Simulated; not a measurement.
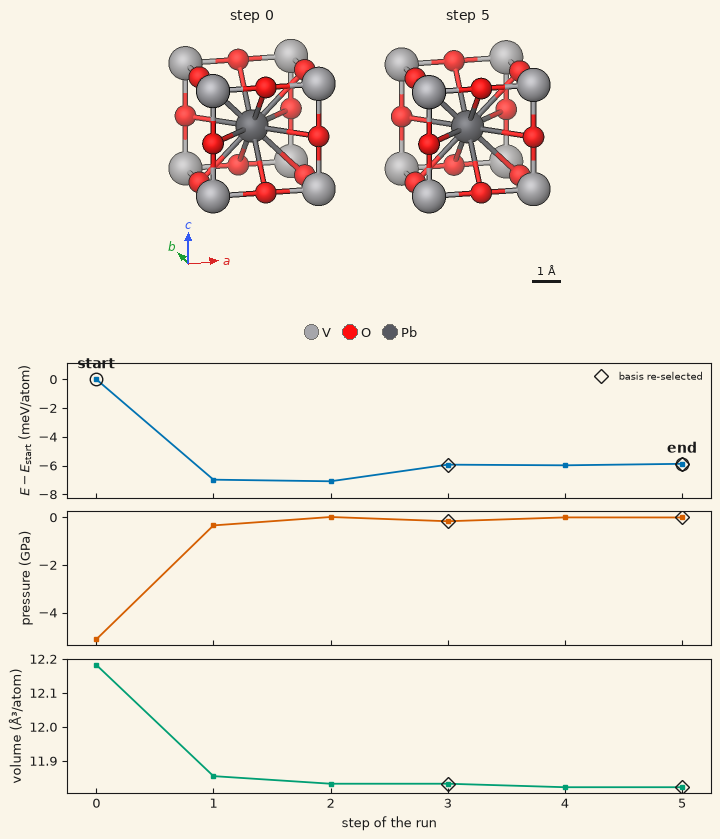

First and last geometry of a relaxation of a crystal of VPbO$_{3}$ (a generated structure, set up in Pm-3m), with the history of the run. The picture is a ball-and-stick view of the cell of the calculation, seen slightly off an axis.

The start is a swapped structure (perovskite).

Method: DFT, PAW plane waves, PBE. Settings: plane-wave cutoff 420 eV; k-point mesh 6 × 6 × 6; occupations fermi dirac; smearing width 0.1 eV; collinear spin; cell and atoms relaxed; at most 60 steps.

> What do the curves and the structures tell?

It converged. Over 3 accepted moves (5 points after the start) the energy falls by 5.9 meV per atom. All forces vanish by symmetry, so only the cell relaxes. The pressure goes from −5.12 to 0.00 GPa. The SCF was repeated twice at an unchanged geometry on a basis and grid sized afresh for the cell, which shifted the energy by 1.2 meV per atom at most. The atoms keep their places relative to the cell (all moves are under 0.005 Å). The volume changes by −3.0 %, with a = b = c 3.935 → 3.895 Å (−1.0 %). Among the contacts that change: O–Pb 2.782 → 2.755 Å, O–V 1.967 → 1.948 Å. The space group stays Pm-3m (No. 221). The program noted that the starting moments weren't kept. The run may lie on a higher electronic state than the lowest, so the end point isn't shown to be the ground-state structure.

```tsv
step	E − E(0), meV/atom	pressure, GPa	volume, Å³/atom	note
0	0.00	-5.12	12.183	
1	-6.98	-0.34	11.855	
2	-7.09	0.02	11.833	
3	-5.93	-0.16	11.833	same geometry, new basis
4	-5.98	0.00	11.823	
5	-5.87	0.00	11.823	same geometry, new basis
```

Timing: the run behind this (5 atoms in its input) took 39 s (wall time) on 2 threads of Intel Xeon Platinum 8375C (Ice Lake), with a peak memory of 0.54 GiB. Launch command: `dft run input.yaml --threads 2 --pin off --max-ram 4096MiB --backend cpu --events-out ev --progress --plain --runs-dir out`. The host was shared, and the program was a development build.
